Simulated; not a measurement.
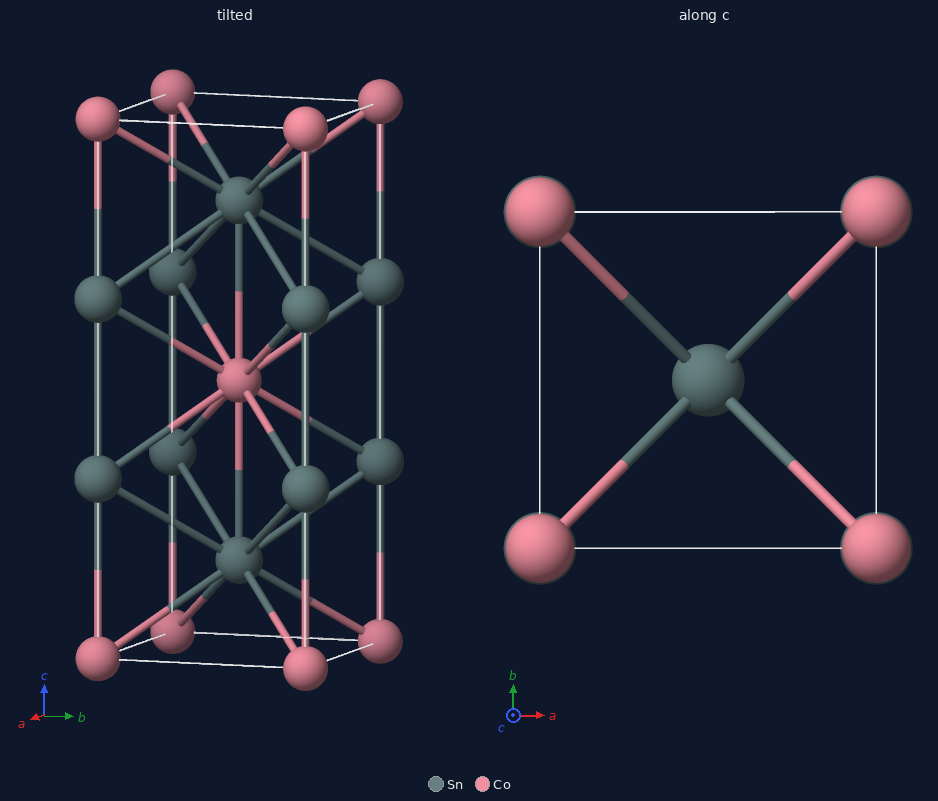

An orthographic ball-and-stick view of the structure, slightly off an axis and along the c axis. The lines enclose the conventional unit cell; boundary atoms appear with their images.

CoSn2, space group I4/mmm (No. 139), a = 3.54 Å, b = 3.54 Å, c = 8.74 Å, α = 90.00°, β = 90.00°, γ = 90.00°.

Run with an electronic-structure code, DFT, PAW plane waves, PBE+U, spin-orbit and these settings: cutoff 420 eV, k-points about 0.36 Å⁻¹ apart, Fermi-Dirac smearing of 0.1 eV, U_eff = 6.74 eV on Co d, spinor wavefunctions. The state is antiferromagnetic, in a cell of 6 atoms.

> Metal or not?

No gap: in this calculation bands cross the Fermi level.

> Would the cell expand or shrink if it could?

The computed pressure is 23.4 GPa (compressed: it would expand). The stress isn't hydrostatic: its largest component is 24.6 GPa in size.

Provenance: a generated cell, made by putting these elements into a known structure type (the compound may or may not exist in this form); not relaxed. The program was used for an electronic-structure calculation on it.

At this level of theory the run's own cell isn't at rest (compressed, at 23 GPa and forces up to 0.9 eV/Å), so its distances can differ from those at equilibrium, the more so the softer the solid, and its magnetic state may change on relaxation.

Cost: the run behind this (6 atoms in its input) needed 8.1 min of wall time on 2 threads (processor not recorded). The program was a development build.
